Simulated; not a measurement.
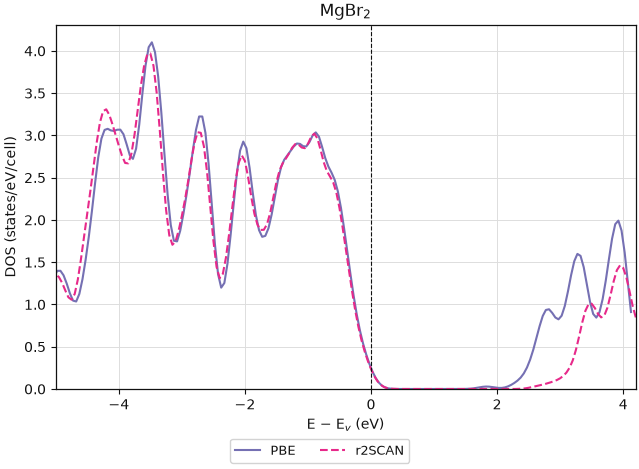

Total densities of states of MgBr₂, space group I4/mmm (No. 139), 3 atoms in the cell, fluorite type, epitaxial (xy) strain −2.5%, by two methods on the same cell. The curves are built from the levels of the k mesh with Gaussians 0.3 eV wide, which also blur the band edges. Each is counted from its own valence-band top.

What changes from one method to the other?

PBE gives a gap of 1.83 eV and r2SCAN gives a gap of 2.66 eV.

Settings. PBE: DFT, PBE, plane waves, PAW, no spin polarisation, 6×6×6 k mesh, 420 eV cutoff. r2SCAN: DFT, r2SCAN, plane waves, PAW, no spin polarisation, 6×6×6 k mesh, 500 eV cutoff.

Wall-clock times with 3 atoms in the input: PBE single point, 0.75 s; r2SCAN single point, 1.8 s. They ran on 4 threads (processor not recorded). This isn't a like-for-like benchmark. The program was a development build.
